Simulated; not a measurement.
# Phonon calculation, with input and output: NaI (part 2 of 2)

The same run, continued: NaI (Fm-3m, 2 atoms in the cell); DFT PBE, scalar-relativistic, plane waves, PAW, no spin polarisation; cutoff 420 eV, 8×8×8 k-mesh, fixed occupations. The structure was made by a generator, so it may or may not be a known phase.

Geometry of the input (Å; fractional positions):
```
0.0000  3.2645  3.2645
3.2645  0.0000  3.2645
3.2645  3.2645  0.0000
Na 0.0000  0.0000  0.0000
I  0.5000  0.5000  0.5000
```

## The program's output, continued
```
--- Phonons (Γ-DFPT): 2 representative perturbations + reference, on 59 of 512 k-points (Σ response iterations 6) ---
  k mesh reduced under 8 symmetry operations, with k and −k counted as one. Each operation leaves every solved perturbation unchanged. A smaller set is not considered because the run solves the response to a homogeneous field
  ASR residual: 3.331e-4 → 0.000e0 eV/Å²; symmetrization residual: 5.154e-7 eV/Å²
  ASR residual per site (eV/Å²): 3.33e-4 1.98e-4
  Γ frequencies (cm⁻¹): 0.00 0.00 0.00 103.19 103.19 103.19
  ε∞ (high-frequency dielectric tensor):
        3.330392    -0.000000     0.000000
       -0.000000     3.330392     0.000000
        0.000000     0.000000     3.330392
  ε⁰ (static dielectric tensor: ions relaxed, cell fixed):
        8.324589     0.000000    -0.000000
        0.000000     8.324589    -0.000000
       -0.000000    -0.000000     8.324589
  ε⁰ − ε∞ (ionic part):
        4.994197     0.000000    -0.000000
        0.000000     4.994197    -0.000000
       -0.000000    -0.000000     4.994197
  softest optical mode at Γ: 103.19 cm⁻¹; the repairs (sum rule, projections) moved no ω² at Γ by more than (1.99 cm⁻¹)²
  Born effective charges Z* (e; rows j = field, columns β = displacement):
    site 0:
         1.20982    0.00000   -0.00000
         0.00000    1.20982   -0.00000
        -0.00000   -0.00000    1.20982
    site 1:
        -1.20982   -0.00000    0.00000
        -0.00000   -1.20982    0.00000
         0.00000    0.00000   -1.20982
  Z* charge neutrality: 3.310e-5 e pre-enforcement
  solved inside a basis spanned on kpoints, on 8×8×8 k-points, its susceptibility summed on 12×12×12: ε∞ is read to err by 7.2e-3, Z* by 1.7e-2 e (field_mesh: kpoints solves on kpoints); Z* is corrected for what the basis lacks
  optical modes at Γ without the LO–TO term, one row a degenerate level:
      ω (cm⁻¹)  modes    IR ((D/Å)²/amu)
        103.19      3             5.2047
  optical modes at Γ + LO–TO along q̂ = [1.0000, 0.0000, 0.0000]:
      ω (cm⁻¹)  modes    IR ((D/Å)²/amu)
        103.19      2             3.4698
        163.14      1             1.7349
  optical modes at Γ + LO–TO along q̂ = [0.0000, 1.0000, 0.0000]:
      ω (cm⁻¹)  modes    IR ((D/Å)²/amu)
        103.19      2             3.4698
        163.14      1             1.7349
  optical modes at Γ + LO–TO along q̂ = [0.0000, 0.0000, 1.0000]:
      ω (cm⁻¹)  modes    IR ((D/Å)²/amu)
        103.19      2             3.4698
        163.14      1             1.7349
--- Phonons (arbitrary-q DFPT): 8 irreducible q on the 4×4×4 mesh ---
  q = [0.0000, 0.0000, 0.0000] (star 1, of the zone-centre solve; hermiticity 1.35e-6, symmetrization 4.74e-12): -0.00 0.00 0.00 103.19 103.19 103.19
  q = [0.0000, 0.0000, 0.2500] (star 8, 2 solved perturbations on 288 of 512 k-point pairs; hermiticity 2.39e-6, symmetrization 6.42e-12): 32.54 32.54 52.35 102.80 102.80 163.46
  q = [0.0000, 0.0000, -0.5000] (star 4, 2 solved perturbations on 150 of 512 k-point pairs; hermiticity 3.84e-8, symmetrization 1.92e-8): 46.01 46.01 74.27 102.41 102.41 163.92
  q = [0.0000, 0.2500, 0.2500] (star 6, 4 solved perturbations in 528 linear systems a pass and spin channel, the states on 164 of 512 k-point pairs; hermiticity 3.63e-6, symmetrization 3.44e-12): 29.74 29.74 61.73 105.44 105.44 134.24
  q = [0.0000, 0.2500, -0.5000] (star 24, 4 solved perturbations in 1600 linear systems a pass and spin channel, the states on 512 of 512 k-point pairs; hermiticity 2.46e-6, symmetrization 9.76e-8): 43.55 54.95 62.96 104.25 107.63 131.64
  q = [0.0000, 0.2500, -0.2500] (star 12, 4 solved perturbations in 904 linear systems a pass and spin channel, the states on 288 of 512 k-point pairs; hermiticity 4.72e-6, symmetrization 9.80e-12): 44.59 46.28 67.63 101.40 108.33 143.62
  q = [0.0000, -0.5000, -0.5000] (star 3, 4 solved perturbations in 308 linear systems a pass and spin channel, the states on 95 of 512 k-point pairs; hermiticity 4.10e-6, symmetrization 3.54e-8): 38.75 38.75 60.08 106.89 106.89 112.70
  q = [0.2500, -0.5000, -0.2500] (star 6, 4 solved perturbations in 502 linear systems a pass and spin channel, the states on 164 of 512 k-point pairs; hermiticity 3.74e-6, symmetrization 3.32e-8): 52.52 52.52 57.64 110.28 110.28 116.38
  sum rule: each row above includes the acoustic sum rule's correction from the zone centre's row sums; it moved no ω² by more than (1.99 cm⁻¹)²
  mesh force constants: q→R imaginary residual 3.48e-18; ASR residual 3.331e-4 → 0.000e0 eV/Å²; symmetrization residual 1.110e-15 eV/Å²
  interpolated dispersion: 51 rows × 6 modes
  density of states and harmonic sums: on the 16×16×16 q-mesh, interpolated from the force constants of a 4×4×4 supercell (with the dipole–dipole term)
  largest difference from the sums on the solved wave vectors: F 1.47e-2 eV, S 1.87e-5 and C_V 3.97e-6 eV/K
  zero-point energy: 0.030890 eV/cell   skipped modes (ω ≤ 0): 3   left out of the sums: 1.22e-4 of the cell's modes: C_V's classical limit lies that fraction below 3 k_B per atom; for a crystal, a wire or a layer, F and S can be off by more, and a phonons.interpolated_qmesh denser along its periods is the remedy for the sampling
```

## File optical_modes.tsv
```
# format = dft-optical-modes/1
# cell_volume_ang3 = 6.958098908726086e1
# eps_inf = 3.330392309627678e0 -4.625929269271485e-18 1.734723475976807e-18 -4.625929269271485e-18 3.330392309627677e0 1.1564823173178713e-18 1.734723475976807e-18 1.1564823173178713e-18 3.3303923096276753e0
# One row of degenerate optical modes each, rigid motions of the cell and of its bodies left out; wavenumber_inv_cm is that of the modes' mean omega^2, negative where that is. nan stands for what is not given.
# A row whose q is 0 0 0 is without the LO-TO term; the others hold that term of the approach to the zone centre along q, a Cartesian unit vector.
# oscillator_strength: the sum of Re conj(p) p^T over the row's modes, p that of Z* e/sqrt(mass) over the atoms, about the cell's centre of mass, e the mode's unit eigenvector; ir_intensity: its trace, 23.0708 in its unit to 1 in that of the other. The rows at q 0 0 0 hold the undamped dielectric function at nu cm^-1, of a cell of V A^3: eps_inf + (4.92064e7/V) sum oscillator_strength/(nu_row |nu_row| - nu^2). That is of the vibrations: a cell of net charge Q e and mass M amu holds -(4.92064e7/V) Q^2/(M nu^2) besides, of its free fall, and where the turns of a body are left out the sum lacks their strength.
# q_x	q_y	q_z	wavenumber_inv_cm	degeneracy	ir_intensity[(D/angstrom)^2/amu]	oscillator_strength_xx[e^2/amu]	oscillator_strength_xy[e^2/amu]	oscillator_strength_xz[e^2/amu]	oscillator_strength_yy[e^2/amu]	oscillator_strength_yz[e^2/amu]	oscillator_strength_zz[e^2/amu]
0e0	0e0	0e0	1.0319041483876997e2	3	5.204710920880372e0	7.519919039899656e-2	1.168115130987692e-19	-2.710304390836602e-19	7.519919039899656e-2	-6.938893903907228e-18	7.519919039899661e-2
1e0	0e0	0e0	1.0319041483876997e2	2	3.4698072805869167e0	4.89048886758103e-38	4.4927505037988045e-21	-6.047663373472938e-20	7.519919039899661e-2	0e0	7.519919039899661e-2
1e0	0e0	0e0	1.6314473727173797e2	1	1.734903640293457e0	7.519919039899656e-2	1.123187625949704e-19	-2.1055380534893083e-19	1.677611735436138e-37	-3.1448666868586043e-37	5.895396574310329e-37
0e0	1e0	0e0	1.0319041483876998e2	2	3.469807280586915e0	7.519919039899656e-2	1.123187625949704e-19	-2.710304390836602e-19	1.677611735436138e-37	5.453301547957206e-31	7.519919039899658e-2
0e0	1e0	0e0	1.6314473727173797e2	1	1.734903640293457e0	2.6841787766978058e-40	4.492750503798803e-21	-9.660946581646451e-39	7.519919039899656e-2	-1.6170391852685456e-19	3.4771860080143276e-37
0e0	0e0	1e0	1.0319041483876998e2	2	3.469807280586914e0	7.519919039899656e-2	1.1681151309876921e-19	-2.1055380534893083e-19	7.519919039899656e-2	-8.452102968903836e-18	9.505737644597543e-34
0e0	0e0	1e0	1.63144737271738e2	1	1.7349036402934577e0	4.863647079814049e-38	-2.6810063571961757e-35	-6.047663373472936e-20	1.4778611542680267e-32	3.333676083891208e-17	7.519919039899658e-2
```

## File phthermo.tsv
```
# format = dft-phthermo/1
# interpolated_qmesh = 16 16 16
# force_constants_supercell = 4 4 4
# non_analytic_term = included (the dipole-dipole term of the run's Born effective charges and high-frequency dielectric tensor (where they are solved with the displacements' responses and are means over more operations than the force constants, of those that the k mesh gives, averaged as the force constants are; where they are of points inside a basis, what they differ from the k mesh's own by stays in what lies between the sampled wave vectors) is in the interpolated dynamical matrix, and no dipole-quadrupole or higher term is, so what lies between sampled wave vectors stays as converged as the mesh, the term itself as its tensors are in theirs, and near GAMMA the transverse optical and acoustic branches of a crystal with a site that is no centre of inversion can stay off; a row of a path at GAMMA holds the limit along its piece of the path (the whole path, where it does not jump; a piece that never leaves GAMMA stands at zero macroscopic field), a row of a mesh at GAMMA stands at zero macroscopic field with that point's weight, and on a cell with vacuum the term is the periodic stack's, or with phonons.isolated the sheet's or wire's own, and can move a branch further from a solve)
# zero_point_energy_ev = 3.0890099611e-2
# n_skipped_modes = 3
# share_of_modes_left_out = 1.2207031250e-4
# rigid_motions_known_by = declared
# t_k	f_vib_ev	s_ev_per_k	c_v_ev_per_k
0.0000	3.0890099611e-2	0.0000000000e0	0.0000000000e0
100.0000	7.0783792256e-3	5.1656572496e-4	4.5244575746e-4
200.0000	-6.2874704404e-2	8.4952330589e-4	4.9921338231e-4
300.0000	-1.5871606514e-1	1.0541583892e-3	5.0893162365e-4
400.0000	-2.7182340226e-1	1.2011175792e-3	5.1242106303e-4
500.0000	-3.9787189263e-1	1.3156563134e-3	5.1405207622e-4
600.0000	-5.3426906598e-1	1.4094651196e-3	5.1494232446e-4
700.0000	-6.7928798851e-1	1.4888874291e-3	5.1548057577e-4
800.0000	-8.3169580357e-1	1.5577446655e-3	5.1583051119e-4
900.0000	-9.9056820807e-1	1.6185154464e-3	5.1607069453e-4
1000.0000	-1.1551864839e0	1.6728982954e-3	5.1624263057e-4
```

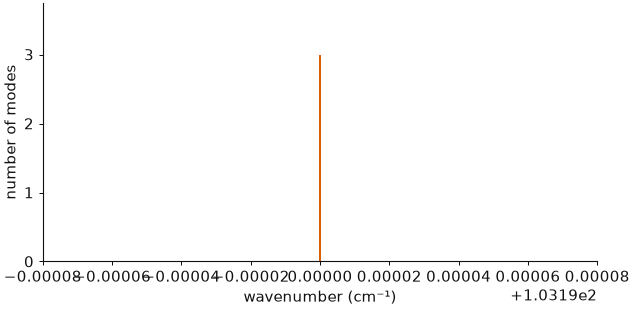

Fig. 1: Optical phonons at the zone centre (no LO–TO term); neighbouring modes closer than 3 cm⁻¹ are counted in one stick. 3 modes from 103 to 103 cm⁻¹, none imaginary.

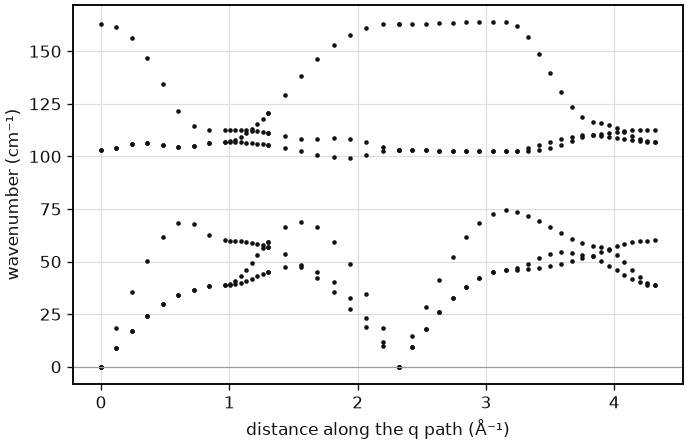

Fig. 2: Phonon frequencies along the path of the input (imaginary ones negative). The highest is 164 cm⁻¹; no branch is clearly imaginary on this path.

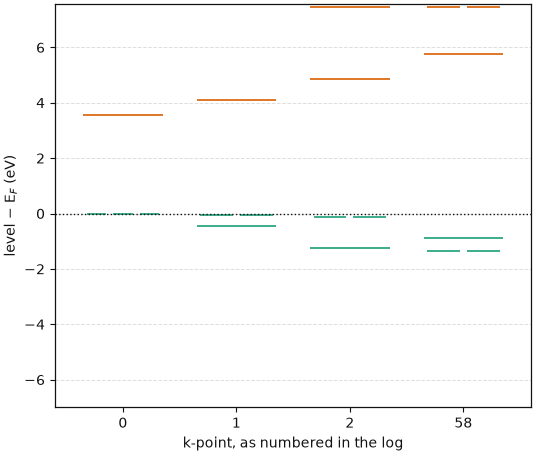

Fig. 3: Kohn–Sham levels near the Fermi level (dotted) at the few k-points that the log prints; levels within 0.02 eV of each other stand side by side. Among these points the highest filled and lowest empty levels are 3.58 eV apart, which is the gap on the mesh.

## Results in brief

```tsv
quantity	value
outcome	converged
space group (tolerance 0.01 Å)	Fm-3m (225)
electrons treated	26
free energy	−9001.8850 eV
Fermi energy	2.799 eV
gap on the k-point mesh	3.58 eV
ε∞ (xx, yy, zz)	3.33, 3.33, 3.33
Born charges (mean of the diagonal)	Na1 (1.21 e); I2 (−1.21 e)
hardware	1 thread of Intel Xeon @ 2.70GHz, 189 GiB of memory available, shared host
wall time	7.1 min
peak memory	1.5 GiB
```
